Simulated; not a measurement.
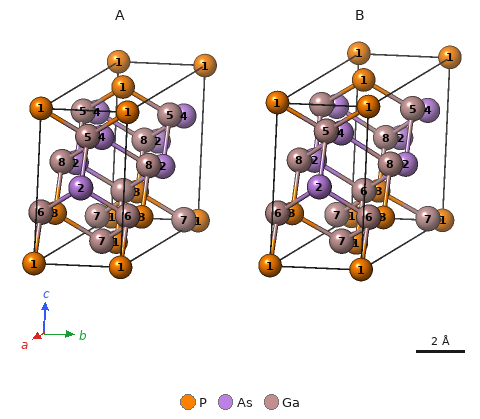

Two geometries of a crystal of Ga$_{2}$AsP (a generated structure, set up in Cm), drawn at one scale. One is the start of a relaxation, the other its converged end. A ball-and-stick model of the conventional cell (2 times the calculation's cell), seen slightly off an axis. Lengths and directions refer to the drawn axes.

Computed with DFT, PBE, plane waves, PAW. Set-up: plane-wave cutoff 420 eV; k-point mesh 6 × 6 × 4; occupations fermi dirac; smearing width 0.02 eV; no spin polarisation; cell and atoms relaxed; force threshold 0.005 eV/Å.

### Which of the two is the end point?

Structure B is the relaxed one. After 5 accepted moves (7 points after the start) the energy has fallen by 137 meV per atom. Largest force component: 0.91 eV/Å at the start, 0.00065 eV/Å at the end. The pressure goes from 14.73 to 0.00 GPa. The SCF was repeated twice at an unchanged geometry on a basis and grid sized afresh for the cell, which shifted the energy by 1.2 meV per atom at most. Ga5 moves most relative to the cell: 0.074 Å along [1 0 2]. By element the largest moves are Ga 0.074 Å, P 0.027 Å, As 0.024 Å. Cell: a 12.545 → 13.180 Å (+5.1 %), b 3.782 → 3.978 Å (+5.2 %), c 6.551 → 6.886 Å (+5.1 %). Volume +16.1 %. Near-neighbour distances that change, for instance: As2–Ga5 2.316 → 2.478 Å, As2–Ga6 2.316 → 2.467 Å, P1–Ga5 2.316 → 2.406 Å, P3–Ga6 2.316 → 2.396 Å. Among the angles between lasting bonds that change: As2–Ga5–As4 109.5° → 106.9°, P3–Ga8–As4 109.5° → 111.6°, P3–Ga7–As4 109.5° → 107.4°. The space group stays Cm (No. 8). Cost: 97 s on 4 threads of Arm Neoverse V2, with other jobs on the host, peak memory 0.77 GiB.
